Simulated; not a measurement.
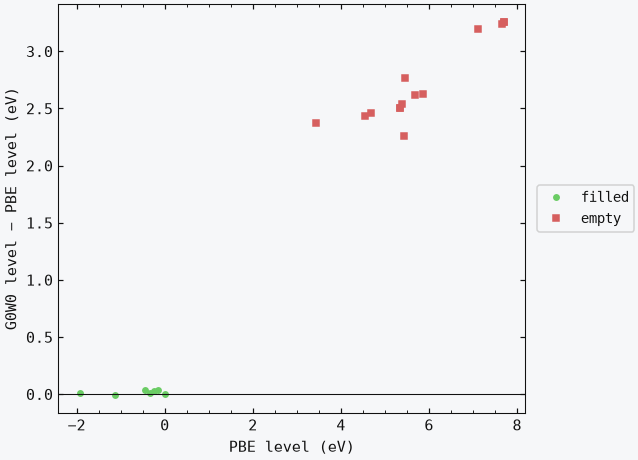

Change of each level from PBE to G0W0 against its PBE energy, both sets counted from their own valence top.

System: rocksalt KH, space group Fm-3m (No. 225), 2 atoms in the primitive cell, relaxed with r2SCAN; cubic a = 5.658 Å. Starting point: PBE, built-in PAW set, no spin polarisation, no spin-orbit coupling, 4×4×4 k mesh, 420 eV cutoff, fixed occupations. Many-body step: G0W0 with empty bands 170, screening cutoff 140 eV and frequency treatment contour deformation.

Question: By how much does the gap open?

Answer: Over the k points that were corrected, the smallest gap goes from 3.44 eV in PBE (direct at L) to 5.81 eV in G0W0 (direct at L), a change of +2.37 eV (+69 %).

Question: What are the quasiparticle weights at the band edges?

Answer: The quasiparticle weight (renormalisation factor) lies between 0.72 and 0.82 for the top filled and first empty levels.

Question: Is the valence band stretched or squeezed?

Answer: Down to 1.9 eV under the top, the filled levels keep their spacing within a few percent.

| k point | PBE direct gap (eV) | G0W0 direct gap (eV) |
| --- | --- | --- |
| L | 3.44 | 5.81 |
| W | 5.51 | 7.97 |
| X | 5.87 | 8.08 |

The k mesh is coarse (spacing up to 0.48 Å⁻¹), so the values aren't converged. Bands, cutoffs and mesh are finite, so these values aren't at the basis limit.

Cost: the run behind this (2 atoms in its input) took 27 s of wall time on 2 threads (processor not recorded). The command was `dft run input.yaml --threads 2 --pin off --max-ram 3686MiB --backend cpu --events-out ev --progress --plain --runs-dir out`. The program was a development build.
